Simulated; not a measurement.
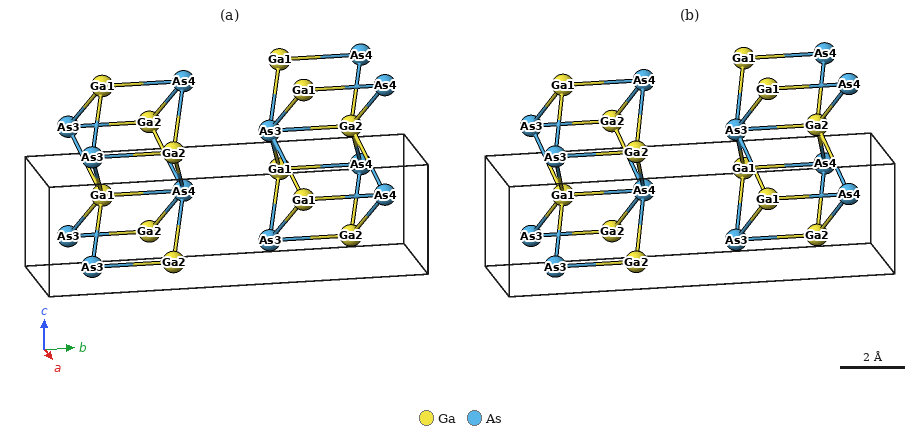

The structure of solid GaAs (built on the TlCl-63 type type) before (left) and after (right) a relaxation, at one scale.

A ball-and-stick model of the conventional cell (2 times the calculation's cell), repeated 1 × 1 × 2 with one cell outlined, seen slightly off an axis. Lengths and directions refer to the drawn axes.

Method: DFT, r2SCAN+rVV10, plane waves, PAW.

Input
```yaml
crystal:
  lattice:
    - [1.7931056535, -6.1031427137, 0.0]
    - [1.7931056535, 6.1031427137, 0.0]
    - [0.0, 0.0, 3.5856205214]
  atoms:
    - { symbol: Ga, position: [0.3283093892, 0.6716906108, 0.75] }
    - { symbol: Ga, position: [0.6716906108, 0.3283093892, 0.25] }
    - { symbol: As, position: [0.8863207269, 0.1136792731, 0.25] }
    - { symbol: As, position: [0.1136792731, 0.8863207269, 0.75] }
kpoints:
  mp_grid: { grid: [6, 6, 6] }
hamiltonian:
  xc: r2scan
  dispersion: rvv10
scf:
  occupations: { method: fermi_dirac, width: 0.03 }
relax:
  f_tol: 0.01
  cell: {}
  max_steps: 120
```

Command:
```bash
dft run input.yaml --threads 2 --pin off --max-ram 2211MiB --backend cpu --events-out ev --progress --plain --runs-dir out
```

Summarise the run.

Answer. The largest moves relative to the cell, 0.072 Å, are those of As3 and As4. As4 goes along −b. By element the largest moves are As 0.072 Å, Ga 0.012 Å. Cell: a 3.586 → 3.595 Å (+0.2 %), b 12.206 → 12.427 Å (+1.8 %), c 3.586 → 3.605 Å (+0.5 %). Volume +2.6 %. Among the contacts that change: Ga1–As4 2.620 → 2.607 Å, Ga1–As3 2.633 → 2.624 Å. Among the angles between lasting bonds that change: Ga2–As4–Ga2 148.8° → 151.9°, As4–Ga2–As4 148.8° → 151.9°. The space group stays Cmcm (No. 63). The energy falls by 5.6 meV per atom in 4 accepted moves (6 points after the start). Largest force component: 0.27 eV/Å at the start, 0.0022 eV/Å at the end. The pressure goes from 0.49 to −0.02 GPa. The line search rejected the trial step at point 1 of the run, counted from 0. At 1 point the geometry stayed and the basis and grid were re-selected for the new cell (energy shift of 0.1 meV per atom at most each time).

The r2SCAN+rVV10 relaxation behind this (4 atoms in its input) took 3.5 min of wall time on 2 threads of AMD EPYC (Zen 3), with a peak memory of 0.93 GiB. The host was shared, so the time is rough. The program was a development build.
